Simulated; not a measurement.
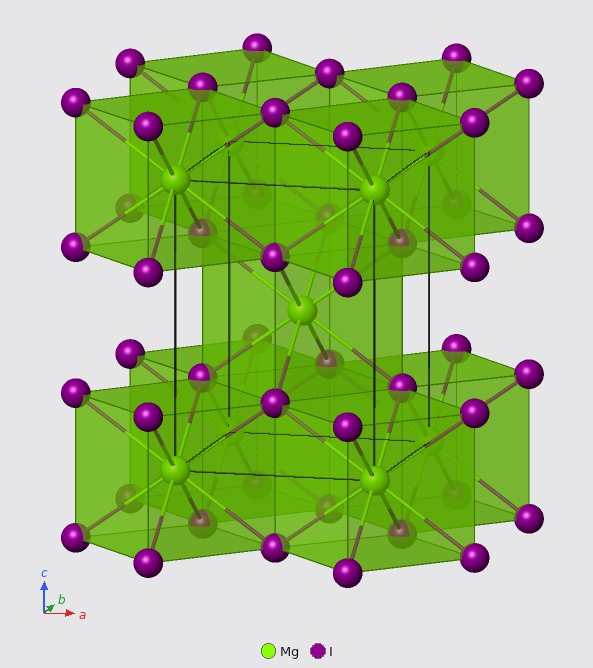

View slightly off an axis, drawn as a polyhedral model. The conventional unit cell is drawn as a box. Some neighbours outside the box are added.

MgI2, space group Immm (No. 71), a = 5.234 Å, b = 5.388 Å, c = 7.511 Å, α = 90.00°, β = 90.00°, γ = 90.00°. It goes back to a structure type filled with these elements by a generator (whether the compound takes this form wasn't checked). The cell was then strained or its atoms displaced on purpose. A calculation with the program used it as input.

This one geometry was computed with an electronic-structure code (DFT, plane waves, PAW) at three levels of theory: r2SCAN, HSE06 and PBE. It was relaxed with r2SCAN and then strained.

How does the band gap change with the level of theory?

Answer. PBE: a gap of 0.62 eV, indirect; r2SCAN: a gap of 1.35 eV, indirect; HSE06: a gap of 1.44 eV, indirect.

Collect the results in a table.

Answer.
| level | cutoff (eV) | k-mesh of the run's cell | gap (eV) | pressure (GPa) |
| --- | --- | --- | --- | --- |
| r2SCAN | 500 | 6×6×6 | 1.35 | 0.0 |
| HSE06 | 420 | 4×4×4 | 1.44 | -0.4 |
| PBE | 420 | 6×6×6 | 0.62 | 0.2 |

Gaps are taken on the k-mesh, the band path or extra points of each run.

Wall times with 3 atoms in the input: PBE single point, 4.6 s; r2SCAN single point, 10 s; HSE06 single point, 1.8 min. They ran on 4 threads (processor not recorded). Launch command: `dft run input.yaml --threads 4 --pin off --max-ram 3686MiB --backend cpu --events-out ev --progress --plain --runs-dir out`. Each time covers all that its run computed. The program was a development build.
